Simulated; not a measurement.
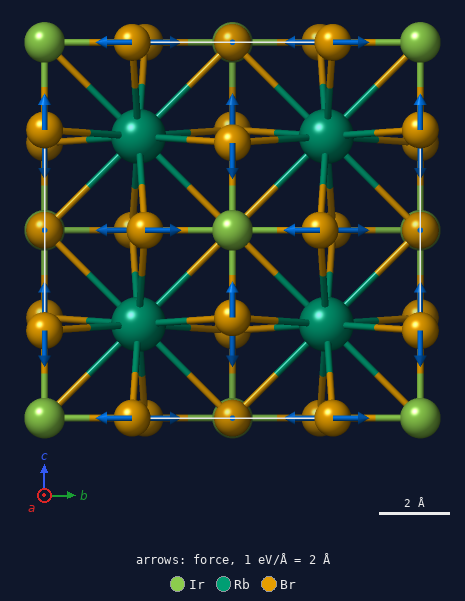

Starting geometry of a crystal of Rb2IrBr6 (a generated structure, set up in Fm-3m) with the computed forces as blue arrows. Style: ball-and-stick. Shown: the conventional cell (4 times the calculation's cell), along the a axis. Lengths and directions refer to the drawn axes.

The start is a swapped structure (vacant).

The calculation used an electronic-structure code, DFT, PAW plane waves, PBEsol+U.

Input
```yaml
crystal:
  lattice:
    - [0.0, 5.41609098, 5.41609098]
    - [5.41609098, 0.0, 5.41609098]
    - [5.41609098, 5.41609098, 0.0]
  atoms:
    - { symbol: Ir, position: [0.0, 0.0, 0.0], spin: 5.0 }
    - { symbol: Rb, position: [0.25, 0.25, 0.25] }
    - { symbol: Rb, position: [0.75, 0.75, 0.75] }
    - { symbol: Br, position: [0.767158457, 0.232841543, 0.232841543] }
    - { symbol: Br, position: [0.232841543, 0.767158457, 0.767158457] }
    - { symbol: Br, position: [0.232841543, 0.767158457, 0.232841543] }
    - { symbol: Br, position: [0.767158457, 0.232841543, 0.767158457] }
    - { symbol: Br, position: [0.232841543, 0.232841543, 0.767158457] }
    - { symbol: Br, position: [0.767158457, 0.767158457, 0.232841543] }
kpoints:
  mp_grid: { grid: [4, 4, 4], shift: [0, 0, 0] }
magnetization:
  spin_polarized: true
scf:
  occupations: { method: fermi_dirac }
  lower_state_search: "off"
hamiltonian:
  pseudopotentials: { kind: paw }
  xc: pbesol
  hubbard:
    projectors: all-electron-ortho-atomic
    sites: [{ species: Ir, l: d, u_eff: 1.49 }]
basis:
  ecutwfc: 420
  fft_grid_basis: typed
relax:
  max_steps: 80
  f_tol: 0.03
output:
  forces: true
  stress: true
  eigenvalues: true
  bader: true
  populations: true
  elf: true
  write_potential: true
  volumetric_format: npy
  dos:
    e_range: [-12, 8]
    de: 0.05
    projected: { site_lists: { Br: [Br], Ir: [Ir], Rb: [Rb] } }
  write_density: true
checkpoint:
  read: saved_state
```

Run as
```bash
dft run input.yaml --threads 2 --pin off --max-ram 4096MiB --backend cpu --events-out ev --progress --plain --runs-dir out
```

Is this structure relaxed? If not, where do the atoms go?

It isn't relaxed: the largest force vector, on Br atoms, is 0.53 eV/Å. The atoms end up moving mostly along the starting forces (cosine between the two patterns 1.00). The energy falls by 8.6 meV per atom in 2 accepted moves (3 points after the start). Largest force component: 0.53 eV/Å at the start, 0.022 eV/Å at the end. 1 step only repeated the SCF at the same geometry. The largest moves, 0.045 Å, are those of Br4, Br5, Br6, Br7, Br8 and Br9. Br8 goes along −c. Ir and Rb stay in place. The lattice vectors keep their values. Near-neighbour distances that change, for instance: Ir1–Br4 2.522 → 2.477 Å. The space group stays Fm-3m (No. 225).

The run behind this (9 atoms in its input) took 64 s of wall time on 2 threads of Arm Neoverse V2. The host was shared, so the time is rough. The program was a development build.
